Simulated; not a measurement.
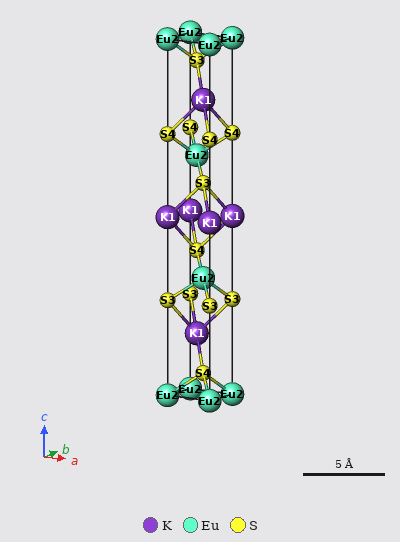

*The structure as given in the input (ball-and-stick view of the cell 3 times as large as that of the calculation, set on its symmetry axes, seen slightly off an axis; atoms are numbered from 1 in the order of the input). An atom can appear more than once, as a periodic image.*

Near neighbours in the periodic cell (some may lie outside the picture): K has 6 S at 3.24 Å; Eu has 6 S at 2.78 Å; S has 3 Eu at 2.78 Å and 3 K at 3.24 Å.

**KEuS2: single-point calculation (part 1 of 2)**

- system: KEuS2 (4 atoms in the cell)
- method: DFT PBE+U, scalar-relativistic, plane waves, PAW, Ueff = 6 eV on Eu f, spin-polarised

It belongs to a series of runs on one base structure; here: coarse mesh, to find the state of the open shells. Figures and captions count atoms from 1; the log counts them from 0 in places.

### The input
```yaml
crystal:
  lattice:
    - [2.0405335323, 1.1781025842, 7.4079153853]
    - [-2.0405335323, 1.1781025842, 7.4079153853]
    - [0.0, -2.3562051683, 7.4079153853]
  atoms:
    - { symbol: K, position: [0.5, 0.5, 0.5] }
    - { symbol: Eu, position: [0.0, 0.0, 0.0], spin: 6.0 }
    - { symbol: S, position: [0.2667, 0.2667, 0.2667] }
    - { symbol: S, position: [0.7333, 0.7333, 0.7333] }
basis:
  ecutwfc: 420
  ecutrho_ratio: 4
kpoints:
  mp_grid: { grid: [4, 4, 4] }
hamiltonian:
  xc: pbe
  hubbard: { sites: [{ species: Eu, l: f, u_eff: 6.0 }] }
scf:
  occupations: { method: gaussian, width: 0.05 }
output:
  forces: true
  stress: true
  eigenvalues: true
  populations: true
  hubbard: { sites: [{ species: Eu, l: f }] }
magnetization:
  spin_polarized: true
```

Machine: 2 threads of Intel Xeon (Granite Rapids), 64 GiB of memory available, shared host.

Run as:
```bash
dft run input.yaml --threads 2 --pin off --max-ram 2662MiB --backend cpu --events-out ev --progress --plain --runs-dir out
```

### What the program printed
```
basis.fft_grid_basis auto: the FFT boxes are laid along the combinations [[1, 0, -1], [0, 1, -1], [0, 0, 1]] of the cell's own vectors, 4.081, 4.081 and 7.774 Å long. The dense box has 30×30×54 points. Along the cell's own vectors, as sized, it would have 54×54×54, 3.24 times as many. Of the 12 symmetry operations that the crystal satisfies within crystal.symmetry.tolerance (time reversal apart; of a slab, those that keep its plane) the dense box along the cell's own vectors carries 12, and the one as laid loses 8 of those. basis.fft_grid_basis: typed keeps the cell's own vectors: state it where this run's energies or levels are differenced outside the engine with another run's, or held beside a run that keeps those vectors.
K: projections on atomic orbitals take those of the free atom [Ne] 3s2 3p6 4s1, of charge +0.00 (hamiltonian.pseudopotentials.projection_atoms); the dataset's partial waves leave at most 2.3e-7 of an orbital's norm unspanned inside its sphere
Eu: projections on atomic orbitals take those of the free atom [Kr 4d10] 4f7 5s2 5p6 5d0 6s2, of charge +0.00 (hamiltonian.pseudopotentials.projection_atoms); the dataset's partial waves leave at most 1.0e-3 of an orbital's norm unspanned inside its sphere
S: projections on atomic orbitals take those of the free atom [Ne] 3s2 3p4, of charge +0.00 (hamiltonian.pseudopotentials.projection_atoms); the dataset's partial waves leave at most 1.6e-7 of an orbital's norm unspanned inside its sphere
Engine: dft, x86_64-unknown-linux-gnu
Pseudopotentials: kind: paw
Pseudopotential: K, paw, valence charge 9, recommended cutoff 420 eV (normal), K.paw
Pseudopotential: Eu, paw, valence charge 17, recommended cutoff 420 eV (normal), Eu.paw
Pseudopotential: S, paw, valence charge 6, recommended cutoff 420 eV (normal), S.paw
Functional definition: PBE
  parameter kappa = 0.804
  parameter beta = 0.06672455060314922
  exchange = pbe_x(kappa = kappa, mu = beta*pi^2/3)
  correlation = pbe_c(beta = beta)
Crystal: 4 atoms, lattice volume = 106.850 Å³
Basis set: ecut = 420 eV, 2065 PW (Γ), FFT grids on a1−a3, a2−a3, a3, exchange–correlation on 60×60×108 points (8 copies of the dense FFT grid, shifted against one another)
Bands: 31, of which v1, the nominal top of the filled ones, is band 19 counted from 1 (18 counted from 0)
Symmetry: 12 space group operations
Space group: R-3m (ITA 166), of the structure as read, at distance tolerance 4.7e-5 Å
Magnetic group: BNS 166.97 (UNI 1327), of the structure as read, at distance tolerance 4.7e-5 Å
k-points: 13 of 64
Non-local potential: K, projectors of the file, l = 0: 3, l = 1: 2, l = 2: 2
Non-local potential: Eu, projectors of the file, l = 0: 3, l = 1: 2, l = 2: 2, l = 3: 3
Non-local potential: S, projectors of the file, l = 0: 2, l = 1: 2, l = 2: 2
PAW form: soft (Blöchl's): semilocal exchange-correlation on the pseudo side does not see the compensation charge
PAW one-centre angular grid: K, 110 points (default); XC on 64 Gauss nodes
PAW one-centre angular grid: Eu, 590 points (default); XC on 64 Gauss nodes
PAW one-centre angular grid: S, 110 points (default); XC on 64 Gauss nodes
Initial density: superposition of atomic densities (chi_scale 0.1, normalization cell, long waves kept (reshape's long-wave potential 0.21 eV rms))
Initial wavefunctions: pseudopotential atomic-orbital guess
Functional: x = pbe(κ = 0.804, μ = 0.2195149727645171), c = pbe(β = 0.06672455060314922)
SCF iter   1: F=—  HF=-12114.322309 eV  |F-HF|=—  |Δ(HF+E_count)|=         —  Δρ=2.70e-2 (↑2.70e-2 ↓1.95e-2)  dr2=4.50e0  dr2_m=1.14e-1  M=6.000 μB ∫|m|=6.089 μB  β_m=0.30  ethr=3.10e-3  ⟨swp⟩=7.5  Hψ=4324  notcnv=0  defer=2
preconditioner: auto → Resta (q_TF=auto, 2.296 Å⁻¹)  ε∞=3.2  [insulator: Δε(μ)=2.266 eV  Ē_g=14.072 eV  σ=0.050 eV  W_gap=1.00  n_scr=28 (ndim 8)  ℏωp=20.9 eV  f_vac=0.000  D(μ)=0.00/eV (n_scr^D=0)  ε∞_Penn≈3.2]
spin=Collinear: Resta preconditioning applied to the charge; magnetization (m = ρ↑ − ρ↓) channel mixes plain (no charge-response kernel on spin).
SCF iter   2: F=—  HF=-12113.778582 eV  |F-HF|=—  |Δ(HF+E_count)|=   5.44e-1  Δρ=1.57e-2 (↑1.57e-2 ↓1.30e-2)  dr2=1.51e0  dr2_m=4.58e-2  M=6.000 μB ∫|m|=6.100 μB  β_m=0.49  ethr=3.10e-3  ⟨swp⟩=3.4  Hψ=1856  notcnv=0  defer=2
SCF iter   3: F=—  HF=-12113.623333 eV  |F-HF|=—  |Δ(HF+E_count)|=   1.55e-1  Δρ=4.84e-3 (↑4.84e-3 ↓4.72e-3)  dr2=8.82e-2  dr2_m=2.41e-3  M=6.000 μB ∫|m|=6.149 μB  β_m=0.58  ethr=3.10e-3  ⟨swp⟩=3.8  Hψ=2087  notcnv=0  defer=2
SCF iter   4: F=—  HF=-12113.669397 eV  |F-HF|=—  |Δ(HF+E_count)|=   4.61e-2  Δρ=2.57e-3 (↑2.57e-3 ↓1.76e-3)  dr2=1.24e-2  dr2_m=1.75e-3  M=6.000 μB ∫|m|=6.202 μB  β_m=0.63  ethr=2.32e-4  ⟨swp⟩=3.8  Hψ=2044  notcnv=0
SCF iter   5: F=—  HF=-12113.679425 eV  |F-HF|=—  |Δ(HF+E_count)|=   1.00e-2  Δρ=1.40e-3 (↑1.40e-3 ↓6.03e-4)  dr2=3.00e-3  dr2_m=5.47e-4  M=6.000 μB ∫|m|=6.228 μB  β_m=0.81  ethr=3.26e-5  ⟨swp⟩=2.2  Hψ=1391  notcnv=0
SCF iter   6: F=—  HF=-12113.689745 eV  |F-HF|=—  |Δ(HF+E_count)|=   1.03e-2  Δρ=6.74e-4 (↑6.74e-4 ↓1.35e-4)  dr2=6.17e-4  dr2_m=1.16e-4  M=6.000 μB ∫|m|=6.259 μB  β_m=0.91  ethr=7.88e-6  ⟨swp⟩=2.2  Hψ=1609  notcnv=0
SCF iter   7: F=—  HF=-12113.692162 eV  |F-HF|=—  |Δ(HF+E_count)|=   2.42e-3  Δρ=1.04e-4 (↑1.04e-4 ↓9.00e-5)  dr2=6.65e-5  dr2_m=1.33e-6  M=6.000 μB ∫|m|=6.265 μB  β_m=0.84  ethr=1.62e-6  ⟨swp⟩=2.0  Hψ=1458  notcnv=0
SCF iter   8: F=—  HF=-12112.674139 eV  |F-HF|=—  |Δ(HF+E_count)|=         —  Δρ=4.77e-2 (↑4.77e-2 ↓1.38e-3)  dr2=2.80e0  dr2_m=5.86e-1  M=6.012 μB ∫|m|=7.312 μB  β_m=0.84  ethr=1.75e-7  ⟨swp⟩=2.0  Hψ=1060  notcnv=0
Mixer restart at iter 8: flushing history
SCF iter   9: F=—  HF=-12114.194706 eV  |F-HF|=—  |Δ(HF+E_count)|=    1.52e0  Δρ=1.81e-2 (↑1.81e-2 ↓8.15e-3)  dr2=5.49e-1  dr2_m=5.39e-2  M=6.000 μB ∫|m|=7.314 μB  β_m=0.70  ethr=1.75e-7  ⟨swp⟩=10.8  Hψ=5876  notcnv=2  defer=1
SCF iter  10: F=—  HF=-12113.465071 eV  |F-HF|=—  |Δ(HF+E_count)|=   7.30e-1  Δρ=1.70e-2 (↑1.70e-2 ↓2.35e-3)  dr2=2.90e-1  dr2_m=7.43e-2  M=6.000 μB ∫|m|=7.553 μB  β_m=0.75  ethr=1.75e-7  ⟨swp⟩=8.3  Hψ=5049  notcnv=0  defer=2
SCF iter  11: F=—  HF=-12113.564026 eV  |F-HF|=—  |Δ(HF+E_count)|=   9.90e-2  Δρ=4.94e-3 (↑4.94e-3 ↓8.91e-4)  dr2=5.38e-2  dr2_m=5.75e-3  M=6.000 μB ∫|m|=7.647 μB  β_m=0.72  ethr=1.75e-7  ⟨swp⟩=10.5  Hψ=4931  notcnv=1
SCF iter  12: F=—  HF=-12113.579056 eV  |F-HF|=—  |Δ(HF+E_count)|=   1.50e-2  Δρ=2.36e-3 (↑2.36e-3 ↓3.77e-4)  dr2=4.94e-3  dr2_m=1.30e-3  M=6.000 μB ∫|m|=7.635 μB  β_m=0.86  ethr=1.75e-7  ⟨swp⟩=7.5  Hψ=4079  notcnv=0  defer=5
SCF iter  13: F=—  HF=-12113.600444 eV  |F-HF|=—  |Δ(HF+E_count)|=   2.14e-2  Δρ=2.79e-3 (↑2.79e-3 ↓1.45e-4)  dr2=9.26e-3  dr2_m=1.90e-3  M=6.000 μB ∫|m|=7.579 μB  β_m=0.93  ethr=1.75e-7  ⟨swp⟩=4.7  Hψ=2889  notcnv=0  defer=6
SCF iter  14: F=—  HF=-12113.609974 eV  |F-HF|=—  |Δ(HF+E_count)|=   9.53e-3  Δρ=6.04e-4 (↑6.04e-4 ↓4.44e-5)  dr2=4.48e-4  dr2_m=8.79e-5  M=6.000 μB ∫|m|=7.555 μB  β_m=0.93  ethr=1.75e-7  ⟨swp⟩=6.1  Hψ=3341  notcnv=0  defer=4
SCF iter  15: F=—  HF=-12113.611625 eV  |F-HF|=—  |Δ(HF+E_count)|=   1.65e-3  Δρ=4.76e-5 (↑4.76e-5 ↓1.25e-5)  dr2=2.56e-6  dr2_m=4.98e-7  M=6.000 μB ∫|m|=7.548 μB  β_m=0.90  ethr=1.75e-7  ⟨swp⟩=3.8  Hψ=2128  notcnv=0  defer=4
Initial density: handed on by an earlier stage of this run
```

Run time: the PBE+U single point behind this (4 atoms in its input) took 29 s on 2 threads of Intel Xeon 6975P-C (Granite Rapids). The machine was shared, and the program was a development build.
